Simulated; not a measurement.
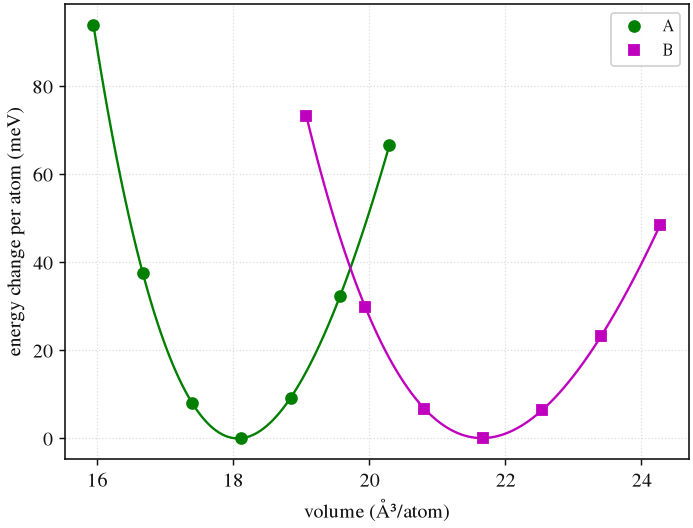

The figure compares two calculations of the energy against volume, each curve from its own zero. The first is for As, space group P6_3/mmc (No. 194).

The cell holds 4 atoms.

Calculation: plane-wave DFT, scalar-relativistic PAW made under PBE with cores redone for the functional, no dispersion; the given relaxed cell is scaled uniformly, energy at zero smearing counts from the unscaled cell, pressure at the given Fermi-Dirac smearing is positive in compression. Level: BLYP, no spin polarisation.

```tsv
setting	value
wave cutoff	420 eV
smearing width	0.1 eV
k mesh	14×14×4
```

In the second, the level changes from BLYP to LDA, each curve being scaled from that level's own relaxed cell.

Q: Which of A and B is the second calculation, and what did the change do?

A: A. The equilibrium volume falls from 21.65 to 18.07 Å³/atom (−17 %) and the bulk modulus rises from 60.4 to 96.1 GPa (+59 %). As usual, the local density approximation binds more tightly than this gradient-corrected functional.

V0 and the bulk modulus come from third-order Birch–Murnaghan fits.

Cost: 14 timed runs behind this (inputs of 4 atoms) took 5.4 to 14 s of wall time each (median 6.8 s), on 2 threads of Arm Neoverse N1 or Arm Neoverse V1. Launch command of the longest: `dft run input.yaml --threads 2 --pin off --max-ram 5120MiB --backend cpu --events-out ev --progress --plain --runs-dir out`. The hosts were shared, and the program was a development build.
